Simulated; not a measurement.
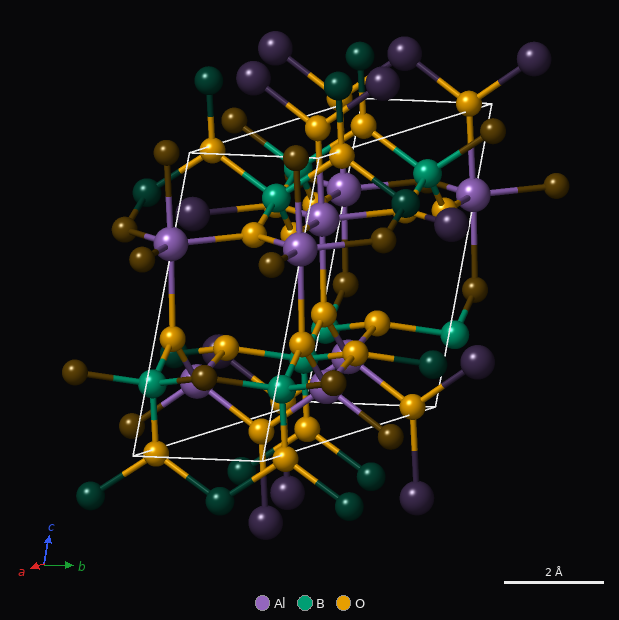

View slightly off an axis, drawn as a ball-and-stick model. The wireframe shows the conventional unit cell. The bonded neighbours beyond the faces are included, in fainter colours.

AlBO3, space group Cm (No. 8), a = 10.348 Å, b = 2.805 Å, c = 6.759 Å, α = 90.00°, β = 119.94°, γ = 90.00°. The structure was taken from a structure type filled with these elements by a generator (whether the compound takes this form wasn't checked). Earlier steps of the study, as a rule a relaxation of our own, may have changed the cell and positions, so they can lie some per cent off the listed ones. It was the input of a calculation with the program.

This one geometry was computed with an electronic-structure code (DFT, plane waves, PAW) at four levels of theory: PBE, PBE0, HSE06 and r2SCAN. It was relaxed beforehand with r2SCAN.

Question: Which level gives the highest pressure at this volume, and what does that say about its equilibrium volume?

Answer: Highest: PBE (6.3 GPa), which points to the largest equilibrium volume. Lowest, with the smallest volume: PBE0 (-1.3 GPa) and HSE06 (-1.2 GPa). Levels within 0.5 GPa of each other can't be told apart.

Question: How does the band gap change with the level of theory?

Answer: PBE: a gap of 4.43 eV, indirect, though the smallest direct gap is only 8 meV larger; r2SCAN: a gap of 5.06 eV, indirect, though the smallest direct gap is only 8 meV larger; HSE06: a gap of 6.16 eV, indirect, though the smallest direct gap is only 9 meV larger; PBE0: a gap of 6.92 eV, indirect, though the smallest direct gap is only 8 meV larger.

Question: Collect the results in a table.

Answer:
| level | cutoff (eV) | k-mesh of the run's cell | gap (eV) | pressure (GPa) |
| --- | --- | --- | --- | --- |
| PBE | 420 | 10×10×4 | 4.43 | 6.3 |
| PBE0 | 420 | 6×6×4 | 6.92 | -1.3 |
| HSE06 | 420 | 6×6×4 | 6.16 | -1.2 |
| r2SCAN | 500 | 10×10×4 | 5.06 | 0.0 |

Gaps are taken on the k-mesh, the band path or extra points of each run.

Wall times with 10 atoms in the input: PBE band structure, 12 s; r2SCAN single point, 22 s; PBE0 single point, 2.8 min; HSE06 single point, 2.9 min. They ran on 4 threads of Arm Neoverse V2. Launch command: `dft run input.yaml --threads 4 --pin off --max-ram 6451MiB --backend cpu --events-out ev --progress --plain --runs-dir out`. Each time covers all that its run computed. The hosts were shared with other jobs. The program was a development build.
